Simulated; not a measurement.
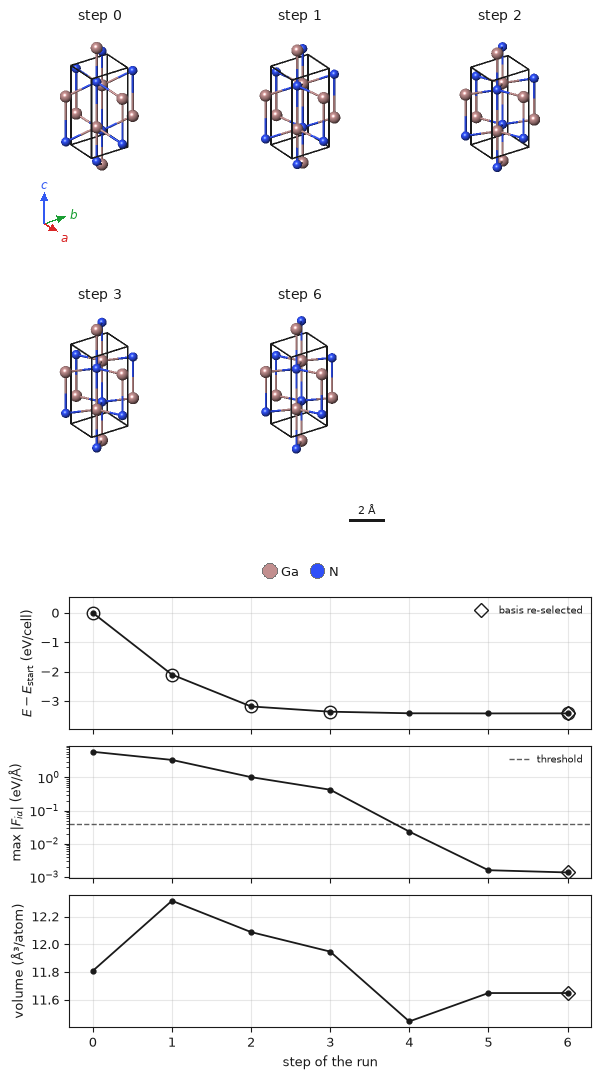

Frames of a relaxation of crystalline GaN (a generated structure, set up in P-3m1) (coarse preliminary run), marked on the history of the run. A ball-and-stick model of the cell of the calculation, seen slightly off an axis.

All numbers below come from an electronic-structure code, DFT PBE, scalar-relativistic, plane waves, PAW. (plane-wave cutoff 420 eV; k-point mesh 6 × 6 × 4; occupations gaussian; smearing width 0.1 eV; no spin polarisation; cell and atoms relaxed; force threshold 0.04 eV/Å; at most 70 steps)

Q: What happens along the run?

A: Over 5 accepted moves (6 points after the start) the energy falls by 3.415 eV per cell of the calculation. The largest force component goes from 5.9 to 0.0014 eV/Å. The pressure goes from 4.32 to 0.04 GPa. At 1 point the geometry stayed and the basis and grid were re-selected for the new cell (energy shift of 1.6 meV per cell of the calculation at most each time). The largest moves relative to the cell, 0.53 Å, are those of N atoms. By element the largest moves are N 0.53 Å, Ga 0.18 Å. The volume changes by −1.4 %, with a = b 3.365 → 3.329 Å (−1.1 %), c 4.815 → 4.856 Å (+0.8 %). Among the contacts that change: Ga–N 2.066 → 2.427 Å, Ga–N 2.749 → 2.429 Å, Ga–N 2.066 → 1.922 Å. Bond angles that change, for instance: Ga–N–Ga 109.9° → 90.0°, N–Ga–N 70.1° → 90.0°, Ga–N–Ga 109.1° → 120.0°. The space group (tolerance 0.01 Å) goes from P-3m1 (No. 164) to P6_3/mmc (No. 194). The run took 17 s on 1 thread of AMD EPYC 7R43 64-Core Processor (Zen 3) (shared host), peak memory 0.39 GiB. Energy changes below include the shifts from bases selected anew. From step 0 to 1: N atoms move most (0.19 Å), volume +4.3 %, energy −2.098 eV per cell of the calculation. From step 1 to 2: N atoms move most (0.19 Å), volume −1.8 %, energy −1.082 eV per cell of the calculation. From step 2 to 3: N atoms move most (0.06 Å), volume −1.2 %, energy −0.178 eV per cell of the calculation. From step 3 to 6: N atoms move most (0.07 Å), volume −2.5 %, energy −56.6 meV per cell of the calculation.

```tsv
step	E − E(0), meV/atom	largest force component, eV/Å	pressure, GPa	volume, Å³/atom	note
0	0.00	5.9219	4.32	11.808	
1	-524.39	3.3671	-6.87	12.314	
2	-795.01	1.0197	-7.48	12.088	
3	-839.55	0.4264	-4.94	11.947	
4	-853.01	0.0233	2.40	11.444	
5	-854.10	0.0016	0.05	11.649	
6	-853.71	0.0014	0.04	11.649	same geometry, new basis
```
